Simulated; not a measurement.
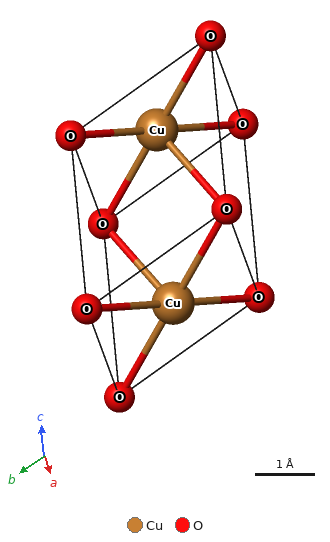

*The input geometry (ball-and-stick view of the cell of the calculation, seen at an oblique angle). An atom can appear more than once, as a periodic image.*

# Single-point calculation of CuO (charge +10)

- system: CuO (2 atoms in the cell, total charge +10)
- method: DFT, PBE, plane waves, PAW, no spin polarisation

The structure was made by a generator, so it may or may not be a known phase. Some settings of this run were made unusual or wrong on purpose.

**The input**
```yaml
crystal:
  lattice:
    - [-1.5008864279, 1.5008864279, 2.121121127]
    - [1.5008864279, -1.5008864279, 2.121121127]
    - [1.5008864279, 1.5008864279, -2.121121127]
  atoms:
    - { symbol: Cu, position: [0.5, 0.5, 0.0] }
    - { symbol: O, position: [0.0, 0.0, 0.0] }
basis:
  ecutwfc: 420
kpoints:
  mp_grid: { grid: [26, 26, 26] }
hamiltonian:
  xc: pbe
scf:
  occupations: { method: gaussian, width: 0.1 }
  max_iter: 75
output:
  forces: true
  eigenvalues: true
  stress: true
total_charge: 10
```

Hardware: 1 thread of Arm Neoverse V2, 24 GiB of memory available, shared host.

Command:
```bash
dft run input.yaml --threads 1 --pin off --max-ram 2560MiB --backend cpu --events-out ev --progress --plain --runs-dir out
```

**Log**
```
Engine: dft, aarch64-unknown-linux-gnu
Pseudopotentials: kind: paw
Pseudopotential: Cu, paw, valence charge 19, recommended cutoff 420 eV (normal), Cu.paw
Pseudopotential: O, paw, valence charge 6, recommended cutoff 420 eV (normal), O.paw
Functional definition: PBE
  parameter kappa = 0.804
  parameter beta = 0.06672455060314922
  exchange = pbe_x(kappa = kappa, mu = beta*pi^2/3)
  correlation = pbe_c(beta = beta)
Crystal: 2 atoms, lattice volume = 19.113 Å³
Basis set: ecut = 420 eV, 339 PW (Γ), exchange–correlation on 48×48×48 points (8 copies of the dense FFT grid, shifted against one another)
Bands: 12, of which v1, the nominal top of the filled ones, is band 8 counted from 1 (7 counted from 0)
Symmetry: 16 space group operations
Space group: I4/mmm (ITA 139), of the structure as read, at distance tolerance 2.7e-5 Å
k-points: 1330 of 17576
Non-local potential: Cu, projectors of the file, l = 0: 3, l = 1: 2, l = 2: 3, l = 3: 1
Non-local potential: O, projectors of the file, l = 0: 2, l = 1: 2, l = 2: 1
PAW form: soft (Blöchl's): semilocal exchange-correlation on the pseudo side does not see the compensation charge
PAW one-centre angular grid: Cu, 590 points (default); XC on 64 Gauss nodes
PAW one-centre angular grid: O, 110 points (default); XC on 64 Gauss nodes
Initial density: superposition of atomic densities (neutral atoms scaled as one to the charged cell's electrons: chi_scale 0, normalization atom), corrected by the library's trained network
Initial wavefunctions: pseudopotential atomic-orbital guess
Functional: x = pbe(κ = 0.804, μ = 0.2195149727645171), c = pbe(β = 0.06672455060314922)
SCF iter   1: F=—  HF=-7463.425913 eV  |F-HF|=—  |Δ(HF+E_count)|=         —  Δρ=1.78e0  dr2=3.96e2  ethr=1.77e-3  ⟨swp⟩=8.9  Hψ=144284  notcnv=0
preconditioner: auto → none  [metal: Δε(μ)=0.000 eV  Ē_g=74.265 eV  σ=0.100 eV  W_gap=0.00  n_scr=8 (ndim 8)  ℏωp=22.5 eV  f_vac=0.000  D(μ)=41.76/eV (n_scr^D=2636)  sad-step TF]
SCF iter   2: F=—  HF=-7272.864320 eV  |F-HF|=—  |Δ(HF+E_count)|=    1.91e2  Δρ=1.08e0  dr2=1.84e2  ethr=1.77e-3  ⟨swp⟩=8.7  Hψ=67823  notcnv=0  defer=515
SCF iter   3: F=—  HF=-7433.317945 eV  |F-HF|=—  |Δ(HF+E_count)|=    1.60e2  Δρ=2.44e0  dr2=8.24e2  ethr=1.77e-3  ⟨swp⟩=8.5  Hψ=113755  notcnv=5  defer=196  recentre
SCF iter   4: F=—  HF=-7219.113191 eV  |F-HF|=—  |Δ(HF+E_count)|=    2.14e2  Δρ=5.52e-1  dr2=4.61e1  ethr=1.77e-3  ⟨swp⟩=7.0  Hψ=77175  notcnv=0  defer=150
SCF iter   5: F=—  HF=-7241.754475 eV  |F-HF|=—  |Δ(HF+E_count)|=    2.26e1  Δρ=1.85e0  dr2=4.92e2  ethr=1.77e-3  ⟨swp⟩=4.4  Hψ=61451  notcnv=3  defer=10  recentre
SCF iter   6: F=—  HF=-7281.807176 eV  |F-HF|=—  |Δ(HF+E_count)|=    4.01e1  Δρ=9.93e-1  dr2=1.37e2  ethr=1.77e-3  ⟨swp⟩=8.0  Hψ=75640  notcnv=0  defer=125
SCF iter   7: F=—  HF=-7234.600868 eV  |F-HF|=—  |Δ(HF+E_count)|=    4.72e1  Δρ=7.72e-1  dr2=8.55e1  ethr=1.77e-3  ⟨swp⟩=6.8  Hψ=56095  notcnv=0  defer=168
SCF iter   8: F=—  HF=-7224.992862 eV  |F-HF|=—  |Δ(HF+E_count)|=    9.61e0  Δρ=2.54e-1  dr2=8.16e0  ethr=1.77e-3  ⟨swp⟩=7.1  Hψ=63974  notcnv=0  defer=170
SCF iter   9: F=—  HF=-7224.547784 eV  |F-HF|=—  |Δ(HF+E_count)|=   4.45e-1  Δρ=2.44e-1  dr2=3.68e0  ethr=1.77e-3  ⟨swp⟩=4.3  Hψ=41716  notcnv=1  defer=88
SCF iter  10: F=—  HF=-7258.131413 eV  |F-HF|=—  |Δ(HF+E_count)|=    3.36e1  Δρ=1.90e0  dr2=5.33e2  ethr=1.77e-3  ⟨swp⟩=4.9  Hψ=58895  notcnv=15  defer=34  recentre
SCF iter  11: F=—  HF=-7226.682761 eV  |F-HF|=—  |Δ(HF+E_count)|=    3.14e1  Δρ=2.87e-1  dr2=5.30e0  ethr=1.77e-3  ⟨swp⟩=4.7  Hψ=51420  notcnv=0  defer=12
SCF iter  12: F=—  HF=-7223.704492 eV  |F-HF|=—  |Δ(HF+E_count)|=    2.98e0  Δρ=1.23e-1  dr2=9.37e-1  ethr=1.77e-3  ⟨swp⟩=5.3  Hψ=57094  notcnv=0  defer=33
SCF iter  13: F=—  HF=-7223.441205 eV  |F-HF|=—  |Δ(HF+E_count)|=   2.63e-1  Δρ=1.46e-1  dr2=8.88e-1  ethr=1.77e-3  ⟨swp⟩=4.4  Hψ=42124  notcnv=0  defer=24
SCF iter  14: F=—  HF=-7223.448485 eV  |F-HF|=—  |Δ(HF+E_count)|=   7.28e-3  Δρ=7.90e-2  dr2=3.26e-1  ethr=1.77e-3  ⟨swp⟩=3.2  Hψ=39471  notcnv=0  defer=2
SCF iter  15: F=—  HF=-7226.174601 eV  |F-HF|=—  |Δ(HF+E_count)|=    2.73e0  Δρ=6.50e-1  dr2=6.35e1  ethr=1.77e-3  ⟨swp⟩=4.7  Hψ=44506  notcnv=0  defer=59  recentre
SCF iter  16: F=—  HF=-7225.123733 eV  |F-HF|=—  |Δ(HF+E_count)|=    1.05e0  Δρ=5.54e-1  dr2=4.63e1  ethr=1.77e-3  ⟨swp⟩=2.5  Hψ=30299  notcnv=0  defer=2
SCF iter  17: F=—  HF=-7225.214753 eV  |F-HF|=—  |Δ(HF+E_count)|=   9.10e-2  Δρ=5.64e-1  dr2=4.96e1  ethr=1.77e-3  ⟨swp⟩=1.0  Hψ=17764  notcnv=0  defer=1
SCF iter  18: F=—  HF=-7223.650977 eV  |F-HF|=—  |Δ(HF+E_count)|=    1.56e0  Δρ=1.14e-1  dr2=1.40e0  ethr=1.77e-3  ⟨swp⟩=3.4  Hψ=28428  notcnv=0
SCF iter  19: F=—  HF=-7224.088110 eV  |F-HF|=—  |Δ(HF+E_count)|=   4.37e-1  Δρ=2.36e-1  dr2=2.49e0  ethr=1.77e-3  ⟨swp⟩=3.8  Hψ=41954  notcnv=0  defer=15  recentre
SCF iter  20: F=—  HF=-7223.352825 eV  |F-HF|=—  |Δ(HF+E_count)|=   7.35e-1  Δρ=1.10e-1  dr2=5.56e-1  ethr=1.77e-3  ⟨swp⟩=3.7  Hψ=33328  notcnv=0  defer=28
SCF iter  21: F=—  HF=-7226.591879 eV  |F-HF|=—  |Δ(HF+E_count)|=    3.24e0  Δρ=7.97e-1  dr2=8.94e1  ethr=1.77e-3  ⟨swp⟩=4.9  Hψ=53345  notcnv=0  defer=11  recentre
SCF iter  22: F=—  HF=-7223.344629 eV  |F-HF|=—  |Δ(HF+E_count)|=    3.25e0  Δρ=7.73e-2  dr2=3.72e-1  ethr=1.77e-3  ⟨swp⟩=4.9  Hψ=48281  notcnv=5  defer=24
SCF iter  23: F=—  HF=-7223.602286 eV  |F-HF|=—  |Δ(HF+E_count)|=   2.58e-1  Δρ=1.51e-1  dr2=1.30e0  ethr=1.77e-3  ⟨swp⟩=3.1  Hψ=31708  notcnv=0  defer=4  recentre
SCF iter  24: F=—  HF=-7223.412774 eV  |F-HF|=—  |Δ(HF+E_count)|=   1.90e-1  Δρ=7.79e-2  dr2=4.54e-1  ethr=1.77e-3  ⟨swp⟩=2.5  Hψ=29842  notcnv=0
SCF iter  25: F=—  HF=-7223.304825 eV  |F-HF|=—  |Δ(HF+E_count)|=   1.08e-1  Δρ=1.24e-1  dr2=6.84e-1  ethr=1.77e-3  ⟨swp⟩=3.8  Hψ=39015  notcnv=0  defer=7  recentre
SCF iter  26: F=—  HF=-7223.558399 eV  |F-HF|=—  |Δ(HF+E_count)|=   2.54e-1  Δρ=2.15e-1  dr2=2.01e0  ethr=1.77e-3  ⟨swp⟩=3.0  Hψ=31098  notcnv=0  defer=2
SCF iter  27: F=—  HF=-7223.298033 eV  |F-HF|=—  |Δ(HF+E_count)|=   2.60e-1  Δρ=1.43e-1  dr2=9.04e-1  ethr=1.77e-3  ⟨swp⟩=1.1  Hψ=25861  notcnv=0  defer=1
SCF iter  28: F=—  HF=-7223.326882 eV  |F-HF|=—  |Δ(HF+E_count)|=   2.88e-2  Δρ=5.57e-2  dr2=3.46e-1  ethr=1.77e-3  ⟨swp⟩=3.8  Hψ=32023  notcnv=1  defer=3
SCF iter  29: F=—  HF=-7223.207272 eV  |F-HF|=—  |Δ(HF+E_count)|=   1.20e-1  Δρ=3.72e-2  dr2=6.42e-2  ethr=1.77e-3  ⟨swp⟩=3.3  Hψ=40144  notcnv=0  defer=1
SCF iter  30: F=—  HF=-7223.209502 eV  |F-HF|=—  |Δ(HF+E_count)|=   2.23e-3  Δρ=3.87e-2  dr2=7.15e-2  ethr=4.28e-4  ⟨swp⟩=1.1  Hψ=26724  notcnv=0  defer=1
SCF iter  31: F=—  HF=-7223.202024 eV  |F-HF|=—  |Δ(HF+E_count)|=   7.48e-3  Δρ=1.18e-2  dr2=9.50e-3  ethr=4.28e-4  ⟨swp⟩=1.0  Hψ=16122  notcnv=0
SCF iter  32: F=—  HF=-7223.199047 eV  |F-HF|=—  |Δ(HF+E_count)|=   2.98e-3  Δρ=4.91e-3  dr2=1.84e-3  ethr=6.34e-5  ⟨swp⟩=1.1  Hψ=16081  notcnv=0
SCF iter  33: F=—  HF=-7223.198237 eV  |F-HF|=—  |Δ(HF+E_count)|=   8.09e-4  Δρ=2.08e-3  dr2=2.13e-4  ethr=1.23e-5  ⟨swp⟩=1.0  Hψ=26635  notcnv=0
SCF iter  34: F=—  HF=-7223.198190 eV  |F-HF|=—  |Δ(HF+E_count)|=   4.71e-5  Δρ=5.62e-4  dr2=1.55e-5  ethr=1.42e-6  ⟨swp⟩=2.5  Hψ=21422  notcnv=0
SCF iter  35: F=—  HF=-7223.198311 eV  |F-HF|=—  |Δ(HF+E_count)|=   1.21e-4  Δρ=7.51e-5  dr2=2.11e-7  ethr=1.03e-7  ⟨swp⟩=1.0  Hψ=15962  notcnv=0
SCF iter  36: F=-7223.198311 eV  HF=-7223.198311 eV  |F-HF|=9.71e-9  |Δ(HF+E_count)|=   9.20e-8  Δρ=8.08e-6  dr2=1.14e-8  ethr=6.67e-10  ⟨swp⟩=5.8  Hψ=110317  notcnv=0
SCF 1 converged in 36 iterations: F = -7223.198311 eV  dr2 = 1.14e-8
  greatest PAW one-centre occupation: 1.010 electrons in one spin orbital (limit 2), on the Cu atom at site 0 (counted from 0), in its partial waves of l = 1
```

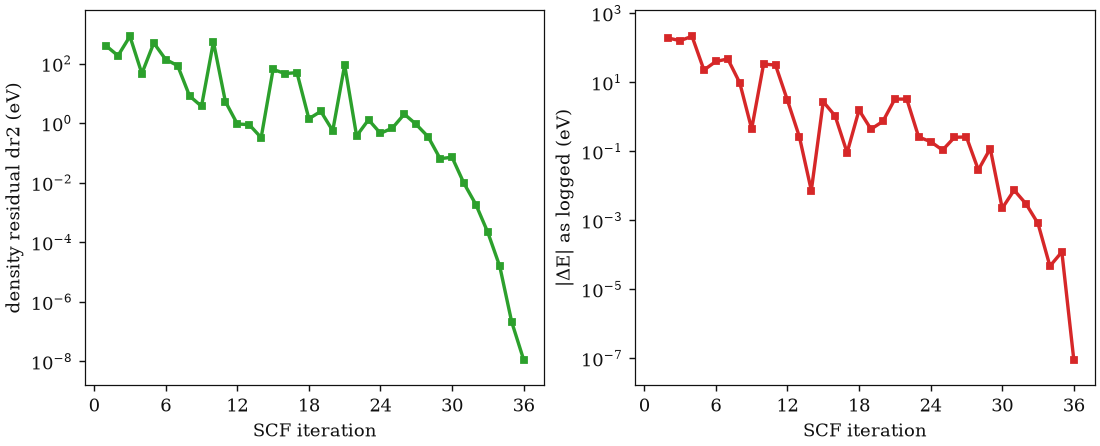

*Convergence of the self-consistent field: density residual dr2 and size of the energy change against the SCF iteration.*

The residual falls unevenly and jumps up by a factor of two or more 7 times on the way down.

```
SCF converged after 36 iterations
Free energy (F): -7223.198311 eV
Harris-Foulkes:  -7223.198311 eV  (|F-HF|=9.71e-9)
Internal energy: -7222.965651 eV  (E = F + TS)
E sigma→0 (E₀):  -7223.081981 eV
Entropy (-TS):   -0.232659 eV (-116.330 meV/atom)
Fermi energy:    -14.397465 eV
--- Per-component energies (eV) ---
  E_band       = -874.602483
  E_kinetic    = 269.422195
  E_local      = -3817.190160  (includes V_loc(G=0)·N_el)
  E_nonlocal   = 132.248067
  E_hartree    = 1395.120252
  E_xc         = -84.537856
  E_vxc        = -106.127268  (∫ρ·V_xc dr)
  E_paw        = -1608.772663  (= ΣΔE_a)
  E_vpaw       = -143.200688  (= ΣTr[D̂ρ^β])
  E_aug_tail   = -0.000427  (compensation charges beyond the density's cutoff)
  E_ewald      = -3509.255059
  E_smearing   = -0.232659  (= −TS)
  E_closure    = -0.000000  (closes the sum)
  E_deformation_potential = 192.007599  (in the stress; not in F)
  Σ components = -7223.198311   (vs F -7223.198311, Δ=0.00e0)
--- Forces (eV/Å), atoms counted from 1 ---
  atom   1  Cu     0.00000000     0.00000000     0.00000000
  atom   2  O      0.00000000    -0.00000000    -0.00000000
  max |Σ_I F_I| component: 1.59e-30 eV/Å
--- Stress (GPa, compression-positive) ---
     -202.069322       0.000000       0.000000
        0.000000    -202.069322       0.000000
        0.000000      -0.000000    -199.567017
  P = ⅓ Tr σ = -201.2352 GPa (-2012.352 kbar)
--- Band table (eV; the first three rows and the last of 1330) ---
  k-point 0: bands = ["-128.4393", "-84.6160", "-84.6160", "-84.6157", "-19.0762", "-14.4258", "-14.4254", "-14.3738", "-14.3738", "-14.3734", "-5.1749", "-5.1682"]
  k-point 1: bands = ["-128.4401", "-84.6165", "-84.6161", "-84.6159", "-19.0729", "-14.4410", "-14.4305", "-14.3833", "-14.3829", "-14.3749", "-5.1821", "-5.1794"]
  k-point 2: bands = ["-128.4403", "-84.6167", "-84.6162", "-84.6159", "-19.0632", "-14.4500", "-14.4310", "-14.3856", "-14.3853", "-14.3754", "-5.1940", "-5.1850"]
  k-point 1329: bands = ["-128.4424", "-84.6185", "-84.6176", "-84.6176", "-18.9902", "-14.4424", "-14.4040", "-14.3610", "-14.3610", "-14.2754", "-5.4986", "-5.3081"]
```

**Outcome**

```json
{"quantity": "outcome", "value": "converged"}
{"quantity": "space group (tolerance 0.01 Å)", "value": "Fm-3m (225)"}
{"quantity": "electrons treated", "value": "15"}
{"quantity": "free energy", "value": "−7223.1983 eV"}
{"quantity": "Fermi energy", "value": "−14.397 eV"}
{"quantity": "gap on the k-point mesh", "value": "none (metallic)"}
{"quantity": "pressure", "value": "−201.24 GPa"}
{"quantity": "largest force (length of the vector)", "value": "under 0.001 eV/Å"}
{"quantity": "wall time", "value": "76 s"}
{"quantity": "peak memory", "value": "0.56 GiB"}
```

This input holds a deliberate fault: a charge that the system can't hold (`total_charge`). The cell cannot bind or give up so many electrons; the background charge dominates. The program still converged, but the numbers can't be taken as results for the intended system. The cell is charged and computed with a neutralising background, so its energy and pressure depend on the cell and aren't those of a real crystal.
